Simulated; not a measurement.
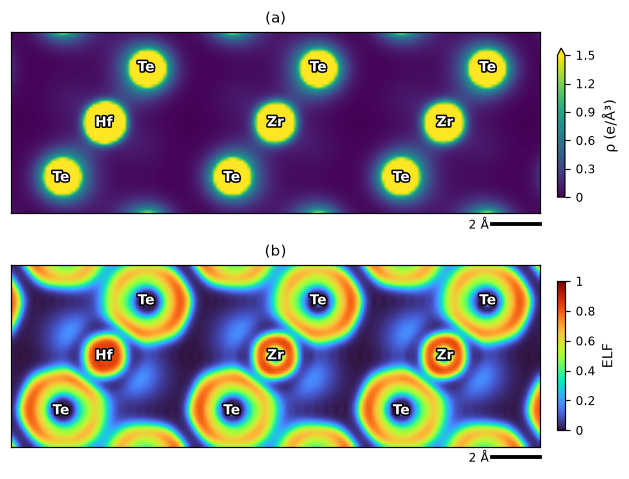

Figure. HfZr2Te6. (a) valence charge density (pseudo); (b) electron localisation function on the (110) plane of the conventional cell.

Space group P-3m1; a structure generated by program, which may or may not match a known phase.

Theory: DFT r2SCAN, scalar-relativistic, plane waves, PAW.

The density is the valence pseudo-density of a PAW calculation; it isn't the true density close to the nuclei.

### What do the fields say about this system?

- Atoms in the plane: Zr, Hf and Te.
- Hf–Te (2.90 Å): the density is about 0.36 e/Å³ at the midpoint; the ELF peaks at about 0.70 in the valence shell of Te, 1.3 Å from its nucleus, and is about 0.60 at the midpoint.
- Zr–Te (2.92 Å): ρ at the midpoint is about 0.34 e/Å³; the ELF peaks at about 0.70 in the valence shell of Te, 1.3 Å from its nucleus, and is about 0.55 at the midpoint.
- Between the atoms the lowest density in this plane is 0.008 e/Å³.
- The features right at Zr and Hf lie inside the PAW spheres, where the map follows smoothed inner orbitals and isn't to be read closely.

### Does the calculation give a band gap?

It has no gap at the Fermi level at this level of theory.

Run time: the r2SCAN single point behind this (9 atoms in its input) needed 2.2 min of wall time on 4 threads of Intel Xeon Platinum 8259CL (Skylake/Cascade Lake), with a peak memory of 3.3 GiB. The command was `dft run input.yaml --threads 4 --pin off --max-ram 8192MiB --backend cpu --events-out ev --progress --plain --runs-dir out`. The host was shared, and the program was a development build.
